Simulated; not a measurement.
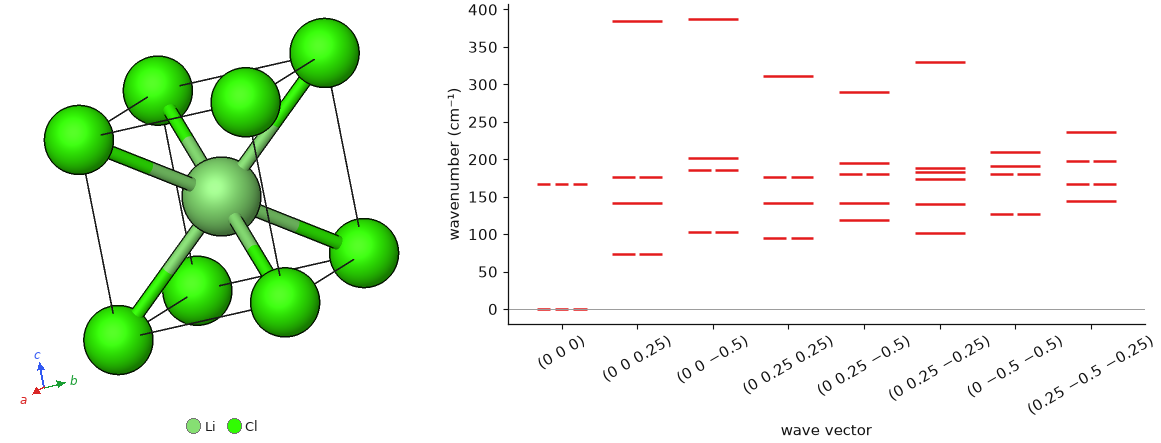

Calculation: harmonic phonon frequencies at the irreducible points of a q mesh with atoms at rest in the given cell, q in fractions of the reciprocal cell vectors, no long-range term at q = 0, imaginary frequencies are negative, the first points where there are many; plane waves with PAW datasets. Level: PBE, no spin polarisation.

wave cutoff 420 eV; k mesh 8×8×8; occupations fixed; pressure 0 GPa; phonon method linear response; q mesh 4×4×4.

Starting cell:
```xyz
2
Lattice="0.0000 2.5752 2.5752 2.5752 0.0000 2.5752 2.5752 2.5752 0.0000" Properties=species:S:1:pos:R:3 pbc="T T T"
Li    2.5752    2.5752    2.5752
Cl    0.0000    0.0000    0.0000
```

Caption: Phonon frequencies at several wave vectors (in fractions of the reciprocal vectors of the given cell) for LiCl, space group Fm-3m (No. 225) (cell built by us, not taken from a database). Imaginary frequencies are drawn as negative. The cell is drawn beside the plot.

No frequency is imaginary, so the structure is stable to these displacements at the wave vectors computed. The highest mode among the wave vectors computed lies at 387.4 cm⁻¹, at (0 0 −0.5) (at the zone centre itself the field of polar modes is left out).

The PBE phonon run behind this needed 88 s of wall time on one thread of Intel Xeon Platinum 8488C (Sapphire Rapids), with a peak memory of 0.68 GiB. Command: `dft run input.yaml --threads 1 --pin off --max-ram 2560MiB --backend cpu --events-out ev --progress --plain --runs-dir out`. The host was shared with other jobs. The program was a development build.
